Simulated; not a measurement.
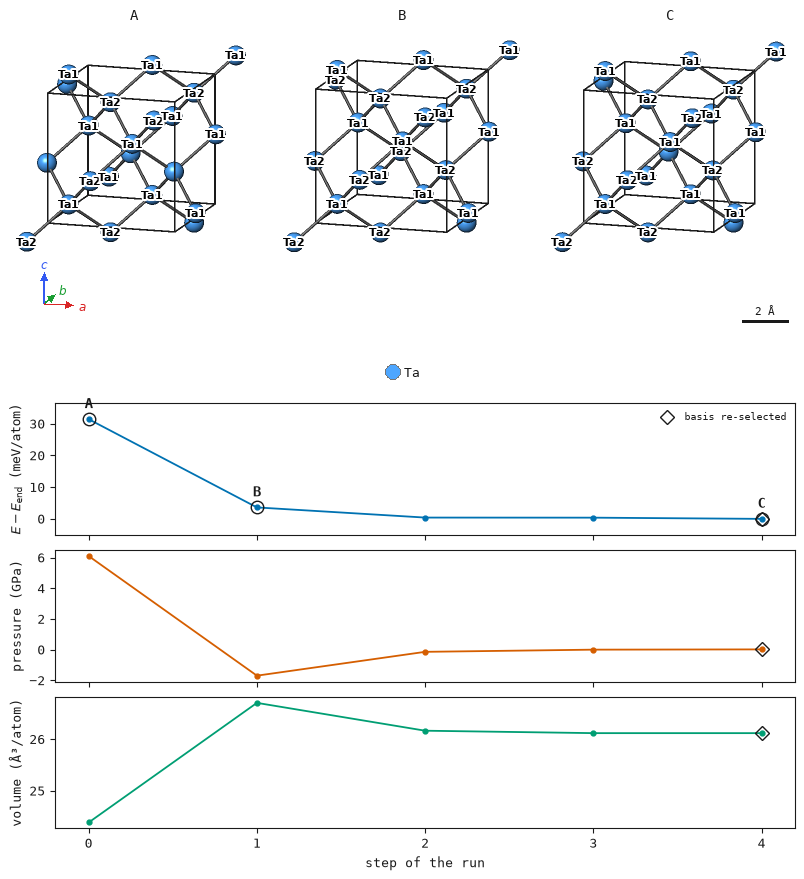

Frames of a relaxation of crystalline Ta (a generated structure, set up in Fd-3m), marked on the history of the run. Style: ball-and-stick. Shown: the conventional cell (4 times the calculation's cell), slightly off an axis. Lengths and directions refer to the drawn axes.

Phase: diamond.

Computed with DFT, LDA (PW92), plane waves (420 eV) with PAW, scalar-relativistic. Settings: plane-wave cutoff 420 eV; k-point mesh 9 × 9 × 9; occupations fermi dirac; smearing width 0.1 eV; no spin polarisation; cell and atoms relaxed; force threshold 0.01 eV/Å; at most 60 steps.

**Describe the path.**

No atom moves by more than 0.005 Å relative to the cell. The volume changes by +7.1 %, with a = b = c 5.800 → 5.934 Å (+2.3 %). Near-neighbour distances that change, for instance: Ta1–Ta2 2.511 → 2.569 Å. The space group stays Fd-3m (No. 227). The energy falls by 31.5 meV per atom in 3 accepted moves (4 points after the start). All forces vanish by symmetry, so only the cell relaxes. The pressure goes from 6.10 to 0.02 GPa. At 1 point the geometry stayed and the basis and grid were re-selected for the new cell (energy shift of 0.4 meV per atom at most each time). The program noted that a PAW file was made for another functional than the run's. Energy changes below include the shifts from bases selected anew. From step 0 to 1: volume +9.5 %, energy −27.8 meV per atom. From step 1 to 4: volume −2.2 %, energy −3.6 meV per atom.

| step | E − E(0), meV/atom | pressure, GPa | volume, Å³/atom | note |
| --- | --- | --- | --- | --- |
| 0 | 0.00 | 6.10 | 24.386 |  |
| 1 | -27.84 | -1.69 | 26.704 |  |
| 2 | -31.04 | -0.14 | 26.165 |  |
| 3 | -31.07 | 0.00 | 26.118 |  |
| 4 | -31.45 | 0.02 | 26.118 | same geometry, new basis |

Cost: the run behind this (2 atoms in its input) took 2.7 s (wall time) on 2 threads of Arm Neoverse V2. Launch command: `dft run input.yaml --threads 2 --pin off --max-ram 5120MiB --backend cpu --events-out ev --progress --plain --runs-dir out`. The host was shared, and the program was a development build.
